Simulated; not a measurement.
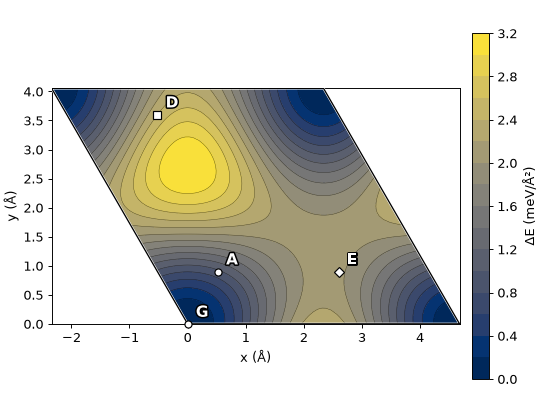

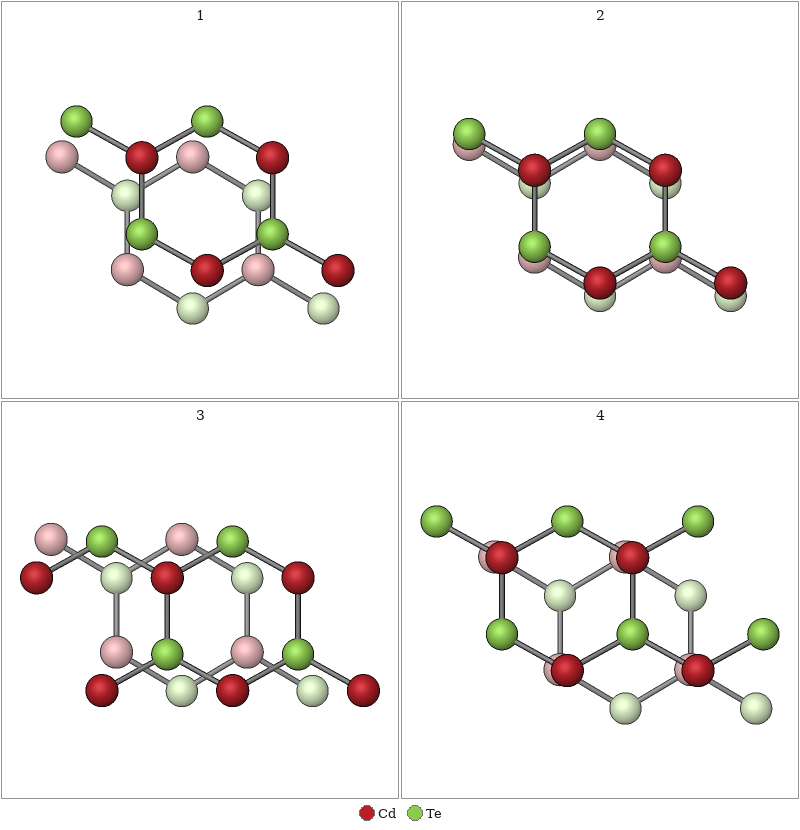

A bilayer of two CdTe sheets of the honeycomb type, the upper one turned by 180 degrees about the normal (4 atoms in the cell). The upper layer of a bilayer is slid over the lower one; relaxed at each slide: nothing; the origin of the map has Te4 above Cd1; the distance between the facing planes is held at 4.25 Å. Places are given modulo a cell vector. The map is drawn in real space over the plane of the slide. The grid has 9 × 9 points; 19 points were computed and 62 follow by symmetry. Energies are in meV/Å², from the lowest grid point. At a held distance the lowest stacking need not be the one that binds best once the distance relaxes. The calculation used DFT PBE+D3(BJ), scalar-relativistic, plane waves, PAW. Settings: cutoff 420 eV, k-mesh 6×6×1, gaussian smearing 0.05 eV, no spin polarisation.

The picture shows filled contours, the outline of one cell of the plane, lettered points. Between grid points the surface is interpolated. The numbered pictures are the structures at these points, in random order. They are seen from 5° off the normal. The lower layer is drawn fainter.

### Which structure belongs to which point?

A is structure 1: (2/9, 2/9) of the cell vectors, 0.96 meV/Å²; D is structure 3: (3/9, 8/9) of the cell vectors, 2.40 meV/Å²; E is structure 4: (6/9, 2/9) of the cell vectors, 2.04 meV/Å²; G is structure 2: (0/9, 0/9) of the cell vectors, 0.00 meV/Å².

PAW datasets: the set soft_1.

The run behind this (4 atoms in its input) took 8.6 min (wall time) on one thread of Arm Neoverse V2. Launch command: `dft run input.yaml --threads 1 --pin off --max-ram 3072MiB --backend cpu --events-out ev --progress --plain --runs-dir out`. The host was shared, and the program was a development build.
